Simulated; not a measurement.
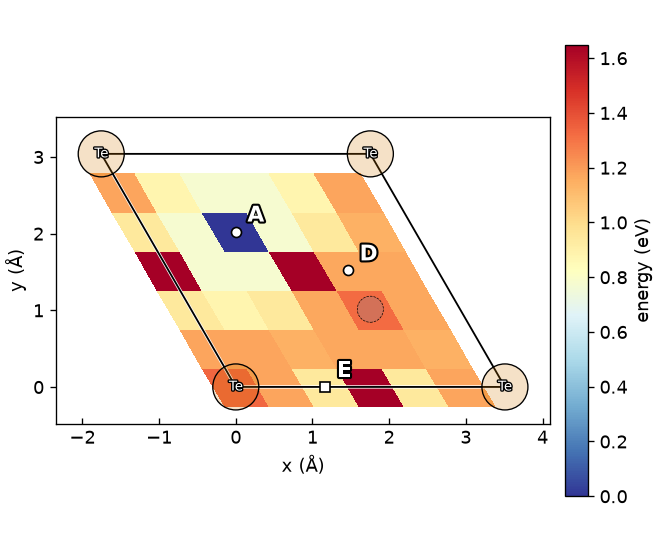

H on a two-dimensional sheet of Te₂W of the 1H type (3 atoms of substrate and one adsorbate in a 1 × 1 cell). 
- H is moved over the surface cell; relaxed at each place: the height of the adsorbate's atoms; substrate rigid; the origin of the map has the adsorbate above Te2.
- Places are given modulo a cell vector. The map is drawn in real space over the plane of the surface.
- The scan uses a 6 × 6 grid; 10 points were computed and 26 follow by symmetry.
- All energies are given in eV relative to the lowest grid point.
- At some places the adsorbate sinks to or below the level of the top layer. The magnetic moment jumps between some neighbouring points. With one adsorbate in each 1 × 1 cell, its nearest image is 3.5 Å away, so neighbouring adsorbates interact.
- All numbers below come from an electronic-structure code, DFT PBE+D3(BJ), scalar-relativistic, plane waves, PAW. Settings: cutoff 420 eV, k-mesh 9×9×1, gaussian smearing 0.05 eV, spin-polarised.

In the figure: one coloured cell a grid point, labelled circles for the atoms of the top layer and small ones for the second layer, the outline of one cell of the plane, lettered points.

### Rank the lettered points by energy, lowest first.

A (0.00 eV), E (0.95 eV), D (1.17 eV).

PAW datasets: the set soft_1.

Time and hardware: the run behind this (4 atoms in its input) needed 9.8 min (wall time) on one thread of AMD EPYC 9R45 (Zen 5). Command: `dft run input.yaml --threads 1 --pin off --max-ram 3072MiB --backend cpu --events-out ev --progress --plain --runs-dir out`. The host was shared with other jobs. The program was a development build.
